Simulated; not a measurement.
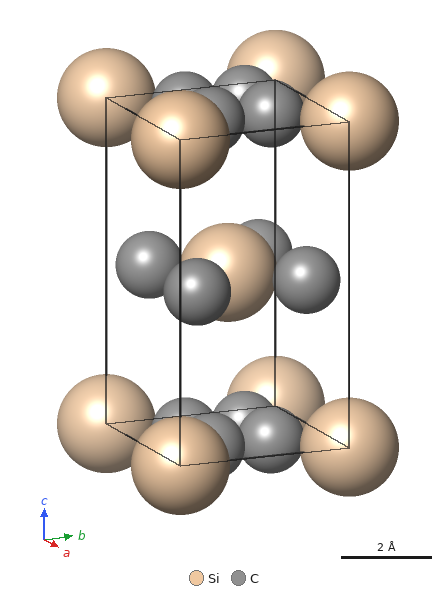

The crystal in a space-filling representation, seen slightly off an axis. The conventional unit cell is drawn as a box. Cell: a = 4.13 Å, b = 4.13 Å, c = 7.54 Å, α = 90.00°, β = 90.00°, γ = 90.00°.

Its origin is a structure type filled with these elements by a generator (whether the compound takes this form wasn't checked). Earlier steps of the study may have refined or changed the cell and positions. A calculation with the program used it as input.

> State composition, symmetry and coordination.

The stoichiometry is SiC₄. Symmetry: I4/mmm (No. 139), body-centred tetragonal lattice. There are 10 atoms in the cell: 2 Si, 8 C. The neighbours of Si are four C in a square planar arrangement at about 1.9 Å. The coordination shell of C holds two C and one Si (about 1.5 Å to C, 1.9 Å to Si).

Results below were computed with an electronic-structure code, DFT PBE, scalar-relativistic, plane waves, PAW; the settings were plane-wave cutoff 420 eV, k-points about 0.18 Å⁻¹ apart, Gaussian smearing of 0.1 eV, no spin polarisation.

> Predict the gap.

No gap: in this calculation bands cross the Fermi level.

> Give the Bader charge of each element.

Si +2.60 e; C -0.65 e.

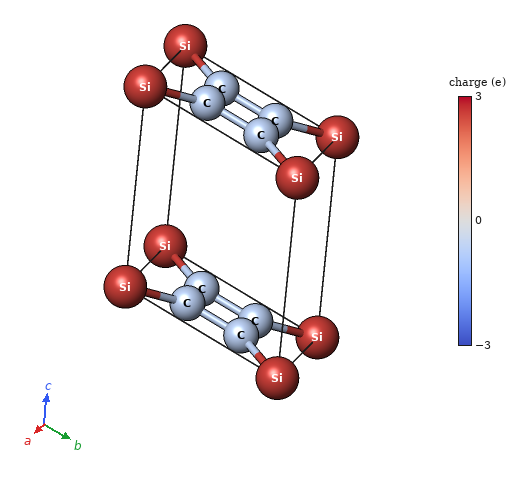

The atoms coloured by those charges. The run's cell of 5 atoms is drawn in a reduced setting, so axes and origin can differ from the first picture.

> Do the forces and the stress vanish for this geometry?

Yes. All forces vanish to within 0.01 eV/Å. The pressure is 0.0 GPa, close to zero.

Cost: the PBE single point behind this (5 atoms in its input) took 77 s (wall time) on one thread of Intel Xeon at 2.7 GHz, with a peak memory of 0.54 GiB. Command: `dft run input.yaml --threads 1 --pin off --max-ram 2560MiB --backend cpu --events-out ev --progress --plain --runs-dir out`. The host was shared, and the program was a development build.
